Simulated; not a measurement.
**Run report: Sb, geometry relaxation**

- system: Sb (P6/mmm, 3 atoms in the cell)
- method: DFT, PBE, all-electron LAPW, scalar-relativistic, no spin polarisation

It belongs to a series of runs on one base structure; here: omega relaxed under pressure, LAPW. Figures and captions count atoms from 1; the log counts them from 0 in places.

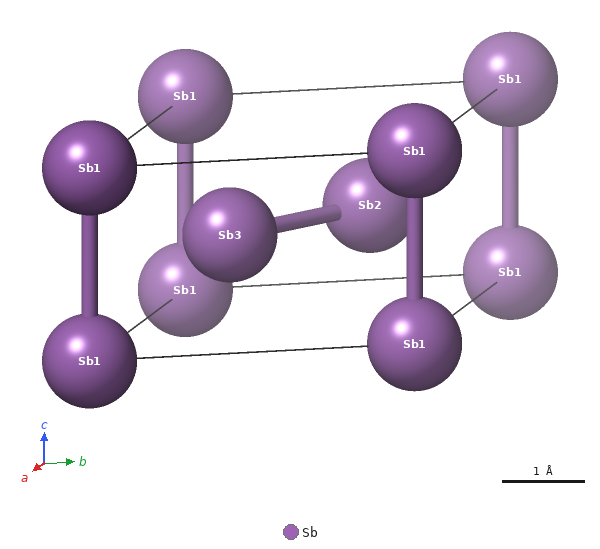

The input geometry (ball-and-stick view of the cell of the calculation, seen slightly off an axis; atoms are numbered from 1 in the order of the input). Near neighbours in the crystal (not all of them lie inside the picture): Sb has 2 Sb at 2.42 Å; Sb has 5 Sb at 2.36 to 2.42 Å.

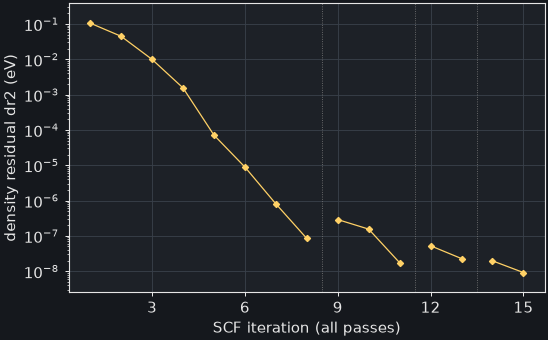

Convergence of the self-consistent field: density residual dr2 against the SCF iteration. The dotted lines part the SCF passes of the relaxation: geometry steps, rejected trials and re-solves on a re-selected basis. The passes take 8, 3, 2 and 2 iterations.

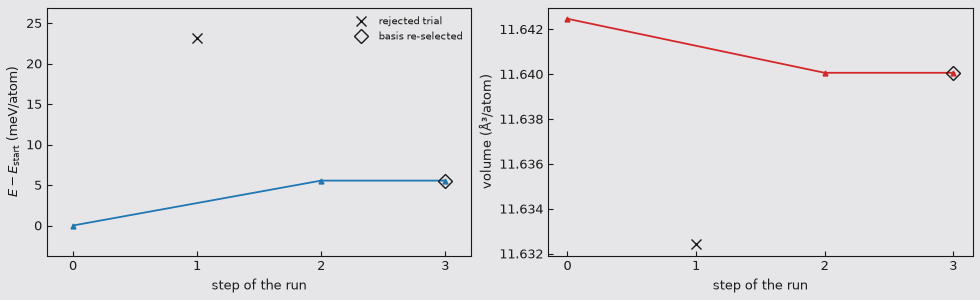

Progress of the relaxation, step by step (the first geometry is step 0 here and step 1 in the log). No atom moves by more than 0.005 Å. The cell stays as it was. The space group stays P6/mmm (No. 191). The energy rises by 5.5 meV per atom in 2 geometry steps. All forces vanish by symmetry, so only the cell relaxes. The pressure goes from 369.74 to 370.00 GPa. The line search rejected the trial step at point 1 (counted from 0) and went back. A last SCF at the same geometry on a re-selected plane-wave basis shifts the energy by next to nothing (0.0 meV per atom). (Atoms are counted from 1 in the order of the input.)

The input and output of the run follow.

Input file:
```yaml
crystal:
  lattice:
    - [4.0827076968, 0.0, 0.0]
    - [-2.0413538484, 3.5357285816, 0.0]
    - [0.0, 0.0, 2.4195736434]
  atoms:
    - { symbol: Sb, position: [0.0, 0.0, 0.0] }
    - { symbol: Sb, position: [0.3333333333, 0.6666666667, 0.5] }
    - { symbol: Sb, position: [0.6666666667, 0.3333333333, 0.5] }
kpoints:
  mp_grid: { grid: [9, 9, 12] }
scf:
  occupations: { method: fermi_dirac, width: 0.1 }
hamiltonian:
  xc: pbe
  pseudopotentials: { kind: all_electron, lapw: { basis_error: 0.0005 } }
output:
  forces: true
  stress: true
  eigenvalues: true
relax:
  f_tol: 0.005
  max_steps: 12
  cell: { p_target: 370.0, stress_tol: 0.185 }
```

Launched with:
```bash
dft run input.yaml --threads 1 --pin off --max-ram 3584MiB --backend cpu --events-out ev --progress --plain --runs-dir out
```

Log:
```
The last accepted step is kept in [file] (removed where the run ends without a failure and the disk answers)
LAPW: plane waves up to 10.810 Å⁻¹, error target 5.0e-4 eV per atom; small_component_spin mean_spin; Sb in spheres of 1.143 Å, 33 of its electrons in bands, Dirac shells [] (how accurate: hamiltonian.pseudopotentials.lapw.basis_error, Limitations)
Engine: dft, aarch64-unknown-linux-gnu
Pseudopotentials: kind: all_electron
Pseudopotential: Sb, LAPW, valence charge 33, lapw/all_electron/scalar/gaussian/Sb, Koelling and Harmon's equation, gaussian nucleus
Functional definition: PBE
  parameter kappa = 0.804
  parameter beta = 0.06672455060314922
  exchange = pbe_x(kappa = kappa, mu = beta*pi^2/3)
  correlation = pbe_c(beta = beta)
Crystal: 3 atoms, lattice volume = 34.927 Å³
Basis set: ecut = 445.17918050280036 eV, 735 PW (Γ), exchange–correlation at level 2
Bands: 60, of which v1, the nominal top of the filled ones, is band 50 counted from 1 (49 counted from 0)
Symmetry: 24 space group operations
Space group: P6/mmm (ITA 191), of the structure as read, at distance tolerance 3.3e-5 Å
k-points: 84 of 972
Non-local potential: Sb, projectors of the file, none
Initial density: superposition of atomic densities (chi_scale 0.1, normalization cell)
Initial wavefunctions: plane waves of lowest kinetic energy (no species holds an atomic orbital)
Functional: x = pbe(κ = 0.804, μ = 0.2195149727645171), c = pbe(β = 0.06672455060314922)
iter 1 solved again at ethr=1.07e-4 eV; its pass at ethr=1.00e-1 eV (dr2=1.05e-1 eV) is discarded
SCF iter   1: F=—  HF=-529079.387796 eV  |F-HF|=—  |Δ(HF+E_count)|=         —  Δρ=2.54e-2  dr2=1.06e-1  ethr=1.07e-4  ⟨swp⟩=3.0  Hψ=32719  notcnv=0
preconditioner: auto → Kerker (q_TF=auto, 3.246 Å⁻¹)  [metal: Δε(μ)=0.057 eV  Ē_g=32.011 eV  σ=0.100 eV  W_gap=0.14  n_scr=26 (ndim 8)  ℏωp=42.1 eV  f_vac=0.000  D(μ)=0.98/eV (n_scr^D=6)]
SCF iter   2: F=—  HF=-529079.297469 eV  |F-HF|=—  |Δ(HF+E_count)|=   9.03e-2  Δρ=1.57e-2  dr2=4.49e-2  ethr=1.07e-4  ⟨swp⟩=2.0  Hψ=14068  notcnv=0
SCF iter   3: F=—  HF=-529079.284010 eV  |F-HF|=—  |Δ(HF+E_count)|=   1.35e-2  Δρ=6.63e-3  dr2=9.95e-3  ethr=4.53e-5  ⟨swp⟩=2.0  Hψ=14131  notcnv=0  defer=1
SCF iter   4: F=—  HF=-529079.282522 eV  |F-HF|=—  |Δ(HF+E_count)|=   1.49e-3  Δρ=2.25e-3  dr2=1.55e-3  ethr=1.01e-5  ⟨swp⟩=2.0  Hψ=13981  notcnv=0
iter 5 solved again at ethr=7.23e-8 eV; its pass at ethr=1.56e-6 eV (dr2=7.16e-5 eV) is discarded
SCF iter   5: F=—  HF=-529079.282396 eV  |F-HF|=—  |Δ(HF+E_count)|=   1.26e-4  Δρ=3.59e-4  dr2=7.14e-5  ethr=7.23e-8  ⟨swp⟩=2.0  Hψ=24248  notcnv=0
SCF iter   6: F=—  HF=-529079.282376 eV  |F-HF|=—  |Δ(HF+E_count)|=   1.96e-5  Δρ=1.41e-4  dr2=8.89e-6  ethr=7.21e-8  ⟨swp⟩=2.0  Hψ=13977  notcnv=0
SCF iter   7: F=—  HF=-529079.282375 eV  |F-HF|=—  |Δ(HF+E_count)|=   1.47e-6  Δρ=3.67e-5  dr2=8.06e-7  ethr=8.98e-9  ⟨swp⟩=2.0  Hψ=13974  notcnv=0
SCF iter   8: F=-529079.282374 eV  HF=-529079.282374 eV  |F-HF|=2.99e-8  |Δ(HF+E_count)|=   1.24e-6  Δρ=1.98e-5  dr2=8.42e-8  ethr=8.14e-10  ⟨swp⟩=2.2  Hψ=13989  notcnv=0
SCF 1 converged in 8 iterations: F = -529079.282374 eV  dr2 = 8.42e-8
relax step   1: F+E_penalty+E_count = -529079.28237369 eV  Δ(F+E_penalty+E_count) = +0.000e0 eV  max|allowed force component| = 9.252e-18 eV/Å  Δτ_max = 0.0000 Å  P = +369.735 GPa  Ω = 34.927 Å³  (8 SCF iters, accepted)
Crystal: 3 atoms, lattice volume = 34.897 Å³
Basis set: ecut = 445.435367033206 eV, 735 PW (Γ), exchange–correlation at level 2
Initial density: handed on by an earlier stage of this run
Initial wavefunctions: those handed on with the density
iter 1 solved again at ethr=2.17e-9 eV; its pass at ethr=1.00e-1 eV (dr2=2.15e-6 eV) is discarded
SCF iter   1: F=—  HF=-529079.212743 eV  |F-HF|=—  |Δ(HF+E_count)|=         —  Δρ=3.46e-5  dr2=2.89e-7  ethr=2.17e-9  ⟨swp⟩=5.0  Hψ=26268  notcnv=0
preconditioner: auto → Kerker (q_TF=auto, 3.246 Å⁻¹)  [metal: Δε(μ)=0.011 eV  Ē_g=32.315 eV  σ=0.100 eV  W_gap=0.03  n_scr=26 (ndim 8)  ℏωp=42.2 eV  f_vac=0.000  D(μ)=0.97/eV (n_scr^D=6)]
SCF iter   2: F=—  HF=-529079.212743 eV  |F-HF|=—  |Δ(HF+E_count)|=   1.11e-7  Δρ=2.31e-5  dr2=1.55e-7  ethr=2.92e-10  ⟨swp⟩=2.0  Hψ=13971  notcnv=0
SCF iter   3: F=-529079.212743 eV  HF=-529079.212743 eV  |F-HF|=7.57e-9  |Δ(HF+E_count)|=   5.67e-8  Δρ=6.94e-6  dr2=1.73e-8  ethr=1.57e-10  ⟨swp⟩=2.0  Hψ=13971  notcnv=0
SCF 2 converged in 3 iterations: F = -529079.212743 eV  dr2 = 1.73e-8
relax step   2: F+E_penalty+E_count = -529079.21274325 eV  Δ(F+E_penalty+E_count) = +6.963e-2 eV  max|allowed force component| = 9.252e-18 eV/Å  Δτ_max = 0.0000 Å  P = +370.850 GPa  Ω = 34.897 Å³  (3 SCF iters, rejected (line search))
Crystal: 3 atoms, lattice volume = 34.920 Å³
Basis set: ecut = 445.2404289303868 eV, 735 PW (Γ), exchange–correlation at level 2
iter 1 solved again at ethr=9.16e-10 eV; its pass at ethr=1.00e-1 eV (dr2=9.07e-7 eV) is discarded
SCF iter   1: F=—  HF=-529079.265737 eV  |F-HF|=—  |Δ(HF+E_count)|=         —  Δρ=1.58e-5  dr2=5.23e-8  ethr=9.16e-10  ⟨swp⟩=5.0  Hψ=26395  notcnv=0
preconditioner: auto → Kerker (q_TF=auto, 3.246 Å⁻¹)  [metal: Δε(μ)=0.043 eV  Ē_g=32.314 eV  σ=0.100 eV  W_gap=0.11  n_scr=26 (ndim 8)  ℏωp=42.2 eV  f_vac=0.000  D(μ)=0.97/eV (n_scr^D=6)]
SCF iter   2: F=-529079.265737 eV  HF=-529079.265737 eV  |F-HF|=1.62e-8  |Δ(HF+E_count)|=   3.99e-8  Δρ=9.79e-6  dr2=2.27e-8  ethr=5.29e-11  ⟨swp⟩=2.0  Hψ=13974  notcnv=0
SCF 3 converged in 2 iterations: F = -529079.265737 eV  dr2 = 2.27e-8
relax step   3: F+E_penalty+E_count = -529079.26573682 eV  Δ(F+E_penalty+E_count) = +1.664e-2 eV  max|allowed force component| = 1.156e-17 eV/Å  Δτ_max = 0.0000 Å  P = +370.002 GPa  Ω = 34.920 Å³  (2 SCF iters, accepted)
iter 1 solved again at ethr=1.32e-10 eV; its pass at ethr=1.00e-1 eV (dr2=1.31e-7 eV) is discarded
SCF iter   1: F=—  HF=-529079.265737 eV  |F-HF|=—  |Δ(HF+E_count)|=         —  Δρ=9.60e-6  dr2=1.96e-8  ethr=1.32e-10  ⟨swp⟩=6.4  Hψ=37490  notcnv=0  reapply=71
SCF iter   2: F=-529079.265737 eV  HF=-529079.265737 eV  |F-HF|=5.01e-9  |Δ(HF+E_count)|=   1.33e-8  Δρ=6.17e-6  dr2=9.13e-9  ethr=1.98e-11  ⟨swp⟩=2.0  Hψ=13974  notcnv=0
SCF 4 converged in 2 iterations: F = -529079.265737 eV  dr2 = 9.13e-9
relax step   4: F+E_penalty+E_count = -529079.26573683 eV  Δ(F+E_penalty+E_count) = -1.129e-8 eV  max|allowed force component| = 1.079e-17 eV/Å  Δτ_max = 0.0000 Å  P = +370.002 GPa  Ω = 34.920 Å³  stress off target by 1.77e-2 GPa  SCF on the basis re-selected at this cell (its energy is not comparable with the rows above)  (2 SCF iters)
basis re-selected at this cell: Δ(F+E_penalty+E_count) = -1.129e-8 eV, ΔP = -0.000 GPa vs the last step (what re-selecting the basis moved, after the strain that the cell walked since its last selection, with what the two solves' SCF thresholds leave and, on support functions, any second-order correction that the steps lacked; it is no measure of the basis error at this ecutwfc). This SCF's stress stands 1.77e-2 GPa from its target on what of the cell is left free (relax.cell.stress_tol is 1.85e-1 GPa) and its largest allowed force component is 1.08e-17 eV/Å (relax.f_tol is 5.00e-3 eV/Å): within both
SCF converged after 2 iterations
Free energy (F): -529079.265737 eV
Harris-Foulkes:  -529079.265737 eV  (|F-HF|=5.01e-9)
Internal energy: -529079.234413 eV  (E = F + TS)
E sigma→0 (E₀):  -529079.250075 eV
Entropy (-TS):   -0.031323 eV (-10.441 meV/atom)
Fermi energy:    39.375850 eV
--- Per-component energies (eV) ---
  E_band       = -15236.881063
  E_kinetic    = 557828.091991
  E_xc         = -13971.291673
  E_electrostatic = -1072936.034732  (all electrons and nuclei)
  E_smearing   = -0.031323  (= −TS)
  E_closure    = 0.000000  (closes the sum)
  E_atoms      = -529092.193444  (free atoms, spherical and without spin; not in F)
  Σ components = -529079.265737   (vs F -529079.265737, Δ=0.00e0)
  Basis errors (estimates in eV, not in F): energy 1.5e-4 per atom: plane waves 1.4e-4 (7.7e-5 summed), levels above the bands 9.8e-59, relativity 1.3e-8, radial functions 9.5e-6, core shells 1.4e-7; eigenvalues (radial functions only) 2.2e-7; not estimated: angular momenta, meshes, grids; target (lapw.basis_error) 5.0e-4; muffin-tin radii Sb 1.143 Å
--- Forces (eV/Å), atoms counted from 1 ---
  atom   1  Sb     0.00000000     0.00000000     0.00000000
  atom   2  Sb     0.00000000     0.00000000     0.00000000
  atom   3  Sb     0.00000000    -0.00000000     0.00000000
  max |Σ_I F_I| component: 2.31e-18 eV/Å
--- Stress (GPa, compression-positive) ---
      370.011330       0.000000       0.000000
        0.000000     370.011330       0.000000
        0.000000       0.000000     369.982339
  P = ⅓ Tr σ = 370.0017 GPa (3700.017 kbar)
--- Band table (eV; the first three rows and the last of 84) ---
  k-point 0: bands = ["-473.3049", "-473.3049", "-473.3049", "-473.3049", "-473.3048", "-473.3048", "-473.3048", "-473.3048", "-473.3010", "-473.3010", "-472.7985", "-472.7985", "-472.7966", "-472.7966", "-472.7927", "-107.2275", "-107.2054", "-106.6531", "-60.3372", "-60.3372", "-60.2305", "-60.2305", "-60.2110", "-60.1928", "-59.6870", "-59.6870", "-59.6756", "6.3291", "7.0275", "7.1793", "7.1793", "7.3237", "7.5833", "7.5833", "7.6809", "7.6809", "7.9376", "7.9376", "8.0785", "8.0785", "8.5603", "8.5603", "15.6476", "29.6597", "29.6597", "29.8067", "29.8067", "29.9095", "29.9415", "41.2742", "47.6531", "48.5670", "49.9520", "49.9520", "51.3357", "51.3357", "54.9617", "54.9617", "55.4852", "55.4852"]
  k-point 1: bands = ["-473.3049", "-473.3049", "-473.3049", "-473.3049", "-473.3048", "-473.3048", "-473.3048", "-473.3048", "-473.3010", "-473.3010", "-472.7985", "-472.7985", "-472.7966", "-472.7966", "-472.7927", "-107.2268", "-107.2048", "-106.6524", "-60.3365", "-60.3365", "-60.2298", "-60.2298", "-60.2186", "-60.2002", "-59.6865", "-59.6865", "-59.6832", "6.4149", "7.1288", "7.1847", "7.1847", "7.4167", "7.5551", "7.5551", "7.5795", "7.5795", "7.9164", "7.9164", "8.1405", "8.1405", "8.5357", "8.5357", "15.8502", "29.8615", "29.8615", "30.0349", "30.0349", "30.0481", "30.0773", "39.3182", "48.7256", "49.5107", "49.5107", "49.6845", "49.8645", "49.8645", "52.8950", "52.8950", "53.1647", "53.6614"]
  k-point 2: bands = ["-473.3049", "-473.3049", "-473.3049", "-473.3049", "-473.3048", "-473.3048", "-473.3048", "-473.3048", "-473.3010", "-473.3010", "-472.7985", "-472.7985", "-472.7966", "-472.7966", "-472.7927", "-107.2250", "-107.2030", "-106.6506", "-60.3348", "-60.3348", "-60.2394", "-60.2280", "-60.2280", "-60.2206", "-59.7042", "-59.6850", "-59.6850", "6.6496", "7.1977", "7.1977", "7.3725", "7.3725", "7.4095", "7.4744", "7.4744", "7.6716", "7.8550", "7.8550", "8.2434", "8.2434", "8.4782", "8.4782", "16.4665", "30.4473", "30.4473", "30.4756", "30.4904", "30.7039", "30.7039", "35.9328", "47.3667", "47.3667", "47.4302", "47.4302", "49.1972", "49.3719", "50.1260", "52.9020", "52.9020", "53.2879"]
  k-point 83: bands = ["-473.3049", "-473.3049", "-473.3049", "-473.3049", "-473.3048", "-473.3048", "-473.3048", "-473.3048", "-473.3010", "-473.3010", "-472.7985", "-472.7985", "-472.7966", "-472.7966", "-472.7927", "-107.2066", "-107.2066", "-106.6431", "-60.3381", "-60.3146", "-60.3146", "-60.2742", "-60.2742", "-60.2110", "-59.7888", "-59.6786", "-59.6786", "6.7405", "6.7670", "7.1947", "7.1947", "7.2614", "7.2614", "7.5641", "7.5641", "7.6497", "8.2362", "8.2362", "8.3105", "8.5467", "8.5467", "8.8500", "26.5171", "27.8589", "27.8589", "27.8997", "27.8997", "29.5235", "38.6267", "40.1897", "40.1897", "41.2466", "41.2466", "42.5146", "50.3487", "50.3487", "51.0874", "51.0874", "51.9359", "52.1264"]
--- Relaxed structure (3 steps of the walk, 2 accepted, 1 SCFs on fresh bases) ---
  F+E_penalty+E_count = -529079.26573683 eV   max|allowed force component| = 1.079e-17 eV/Å   (the final SCF, on the basis selected at the relaxed cell)
  cell:  # Å, volume = 34.9202 Å³
    - [4.082479164983032, 0.0, 0.0]
    - [-2.041239582491516, 3.5355306672959874, 0.0]
    - [0.0, 0.0, 2.4193452370886788]
  atoms:
    - { symbol: Sb, position: [-3.0202298842429374e-36, -6.040459768485875e-36, 0.0] }
    - { symbol: Sb, position: [0.33333333333333326, 0.6666666666666665, 0.4999999999999999] }
    - { symbol: Sb, position: [0.6666666666666665, 0.33333333333333326, 0.4999999999999999] }
```

Trajectory as extended XYZ (Å, eV, eV/Å), 4 frames, from step=1 to step=4:
```
3
Lattice="4.0827 0.0000 0.0000 -2.0414 3.5357 0.0000 0.0000 0.0000 2.4196" Properties=species:S:1:pos:R:3:forces:R:3 step=1 energy=-529079.28237 pressure_GPa=369.74
Sb    0.0000    0.0000    0.0000    0.0000   0.0000   0.0000
Sb    0.0000    2.3572    1.2098    0.0000   0.0000   0.0000
Sb    2.0414    1.1786    1.2098    0.0000   0.0000   0.0000
3
Lattice="4.0816 0.0000 0.0000 -2.0408 3.5348 0.0000 0.0000 0.0000 2.4187" Properties=species:S:1:pos:R:3:forces:R:3 step=2 energy=-529079.21274 pressure_GPa=370.85 accepted=F
Sb    0.0000    0.0000    0.0000    0.0000   0.0000   0.0000
Sb    0.0000    2.3565    1.2094    0.0000   0.0000   0.0000
Sb    2.0408    1.1783    1.2094    0.0000   0.0000   0.0000
3
Lattice="4.0825 0.0000 0.0000 -2.0412 3.5355 0.0000 0.0000 0.0000 2.4193" Properties=species:S:1:pos:R:3:forces:R:3 step=3 energy=-529079.26574 pressure_GPa=370.00
Sb    0.0000    0.0000    0.0000    0.0000   0.0000   0.0000
Sb    0.0000    2.3570    1.2097    0.0000   0.0000   0.0000
Sb    2.0412    1.1785    1.2097    0.0000   0.0000   0.0000
3
Lattice="4.0825 0.0000 0.0000 -2.0412 3.5355 0.0000 0.0000 0.0000 2.4193" Properties=species:S:1:pos:R:3:forces:R:3 step=4 energy=-529079.26574 pressure_GPa=370.00
Sb    0.0000    0.0000    0.0000    0.0000   0.0000   0.0000
Sb    0.0000    2.3570    1.2097    0.0000   0.0000   0.0000
Sb    2.0412    1.1785    1.2097    0.0000   0.0000   0.0000
```

Results in brief:

| quantity | value |
| --- | --- |
| outcome | converged |
| space group (tolerance 0.01 Å) | P6/mmm (191) |
| electrons in bands | 99 |
| free energy | −529079.2657 eV |
| Fermi energy | 39.376 eV |
| pressure | 370.00 GPa |
| final volume | 34.92 Å³ |
| largest force (length of the vector) at the end | under 0.001 eV/Å |
| final cell | a = 4.082 Å, b = 4.082 Å, c = 2.419 Å, α = 90.00°, β = 90.00°, γ = 120.00° |
| hardware | 1 thread of Arm Neoverse V1, 24 GiB of memory available, shared host |
| wall time | 4.1 min |
| peak memory | 0.84 GiB |

Remarks:

The cell was relaxed to the target pressure of the input; what is minimised is then the enthalpy E + pV.
